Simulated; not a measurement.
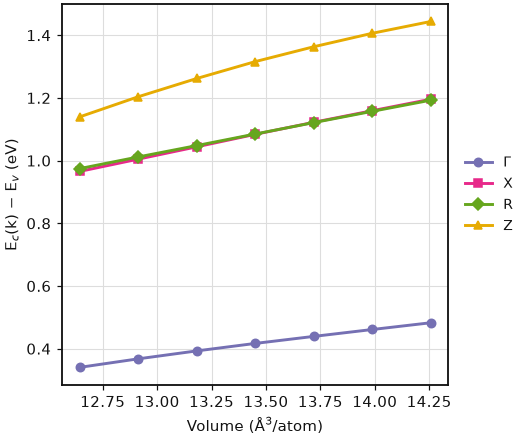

Lowest conduction level at each named k point, counted from the valence-band top at Γ.

System: MnO, space group P4/nmm, 4 atoms in the cell. The cell is scaled at fixed shape and fractional positions. At 13.45 Å³/atom, a = 3.325 Å, c = 4.868 Å (tetragonal axes). Method: PBE, built-in PAW, collinear spin, no spin-orbit coupling, 8×8×6 k mesh, 420 eV cutoff, Fermi-Dirac smearing of 0.05 eV.

### How does each level move from 12.64 Å³/atom to 14.26 Å³/atom?

Γ rises by 0.14 eV, X rises by 0.23 eV, R rises by 0.22 eV and Z rises by 0.30 eV.

### Which of these conduction levels is lowest, and does that change?

The lowest is the one at Γ, over the whole range, so among these points the gap stays direct.

### What are the deformation potentials dE/d ln V?

Straight lines against ln V have slopes of +1.2 eV at Γ, +1.9 eV at X, +1.8 eV at R and +2.5 eV at Z.

The values:
```
       volume  Γ (eV)  X (eV)  R (eV)  Z (eV)
12.64 Å³/atom    0.34    0.97    0.97    1.14
12.91 Å³/atom    0.37    1.00    1.01    1.20
13.18 Å³/atom    0.39    1.04    1.05    1.26
13.45 Å³/atom    0.42    1.08    1.08    1.32
13.72 Å³/atom    0.44    1.12    1.12    1.36
13.99 Å³/atom    0.46    1.16    1.16    1.41
14.26 Å³/atom    0.48    1.20    1.19    1.44
```

The magnetic state is the one that this start led to; another may lie lower. LDA, GGA and most meta-GGA functionals understate gaps. The cell was built by a generator and needn't be a form met in nature.

Timing: 7 timed runs behind this (PBE single point; inputs of 4 atoms) took 93 s to 2 min of wall time each (median 1.9 min), on 2 threads of Arm Neoverse N1. Launch command: `dft run input.yaml --threads 2 --pin off --max-ram 5120MiB --backend cpu --events-out ev --progress --plain --runs-dir out`. The hosts were shared, and the program was a development build.
